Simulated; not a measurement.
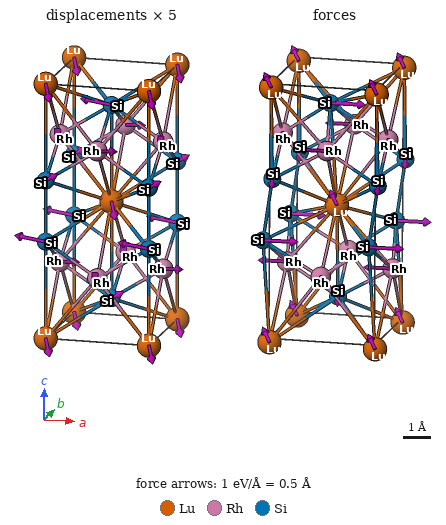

Left: crystalline LuSi₂Rh₂ (built on the ThCr2Si2 type), with purple arrows for the displacements applied to it (without the part that the change of the cell carries along). Right: the displaced structure with the computed forces. Besides, the cell is strained by +2.6 % roughly along [3 −1 0], +0.3 % along [0 2 1], −0.8 % along [1 3 −1] (volume +2.0 %). Style: ball-and-stick. Shown: the conventional cell (2 times the calculation's cell), slightly off an axis. Lengths and directions refer to the drawn axes.

Level of theory: DFT PBE, scalar-relativistic, plane waves, PAW. (plane-wave cutoff 420 eV; k-point mesh 10 × 10 × 10; occupations gaussian; smearing width 0.05 eV; no spin polarisation)

Question: Where do the forces point?

Answer: Atoms are displaced by up to 0.28 Å (root mean square over those that move 0.18 Å) relative to the cell: Lu 0.18 Å roughly along [1 −3 −1]. No relaxation follows. The energy rises by 162 meV per atom. Pressure: 0.0 GPa before, 1.3 GPa after. The principal stresses (compression positive) are 4.2 GPa along [3 3 1], 0.4 GPa roughly along [3 −2 −1], −0.6 GPa roughly along [0 2 −1]. The largest force is 3 eV/Å, on a Si atom. The forces mostly point back along the displacements (cosine −0.90). It is metallic before and after. Among the bonded contacts that change: Lu–Si 3.089 → 2.724 to 3.461 Å, Lu–Rh 3.194 → 3.023 to 3.421 Å, Rh–Si 2.391 → 2.218 to 2.609 Å, Lu–Si 3.764 → 3.595 to 3.906 Å. The space group (tolerance 0.01 Å) goes from I4/mmm (No. 139) to P1 (No. 1).

Wall times with 5 atoms in the input: PBE cell relaxation, 42 s; PBE single point, 59 s. They ran on 4 threads of Arm Neoverse V2. Launch command: `dft run input.yaml --threads 4 --pin off --max-ram 7168MiB --backend cpu --events-out ev --progress --plain --runs-dir out`. Each time covers all that its run computed. The hosts were shared, so the times are rough. The program was a development build.
